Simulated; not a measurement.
BN

Input file:

```
crystal:
  lattice:
    - [2.5074526472, -2.4e-07, 0.0]
    - [-1.2537261158, 2.1715178113, 0.0]
    - [0.0, 0.0, 31.12454344]
  atoms:
    - { symbol: B, position: [0.0, 0.0, 0.2349354143] }
    - { symbol: B, position: [0.0, 0.0, 0.3433863219] }
    - { symbol: "N", position: [0.6666666667, 0.3333333333, 0.234907466] }
    - { symbol: "N", position: [0.3333333333, 0.6666666667, 0.3434142702] }
  periodic: [true, true, false]
basis:
  ecutwfc: 420
kpoints:
  mp_grid: { grid: [12, 12, 1] }
  band_path:
    path:
      - [0.0, 0.0, 0.0]
      - [0.5, 0.0, 0.0]
      - [0.33333333, 0.33333333, 0.0]
      - [0.0, 0.0, 0.0]
    npoints: 14
hamiltonian:
  xc: pbe
  dispersion: d3bj
scf:
  occupations: { method: gaussian, width: 0.02 }
  n_extra_bands: 10
output:
  forces: true
  stress: true
  eigenvalues: true
  populations: true
  dos: { projected: true, de: 0.02, nscf_kmesh: { grid: [18, 18, 1] } }
  bader: true
  write_density: true
  write_potential: true
  elf: true
  volumetric_format: npy
```

Run with:

```sh
dft run input.yaml --threads 1 --pin off --max-ram 2560MiB --backend cpu --events-out ev --progress --plain --runs-dir out
```

A structure generated by program, which may or may not match a known phase.

Level of theory: DFT PBE+D3(BJ), scalar-relativistic, plane waves, PAW.

> Predict the valence pseudo-density and electron localisation function between the atoms.

B–N (1.45 Å): ρ is about 1.8 e/Å³ halfway; the ELF peaks at about 0.95 between the atoms: a shared but strongly polarised pair.
Bader's partition of the density gives B +2.22 and N −2.22 e.

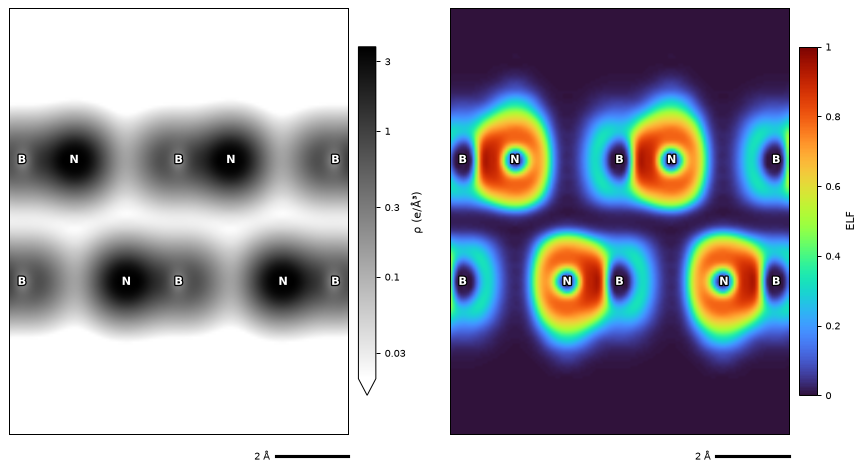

Computed valence pseudo-density and electron localisation function on the (110) plane of the calculation cell, a cut from vacuum to vacuum, in this order. 

In a PAW calculation such maps are meaningful between the atoms, not at the nuclei.

Timing: the PBE+D3(BJ) single point behind this (4 atoms in its input) needed 82 s of wall time on one thread of Intel Xeon at 2.7 GHz, with a peak memory of 0.42 GiB. The host was shared with other jobs. The program was a development build.
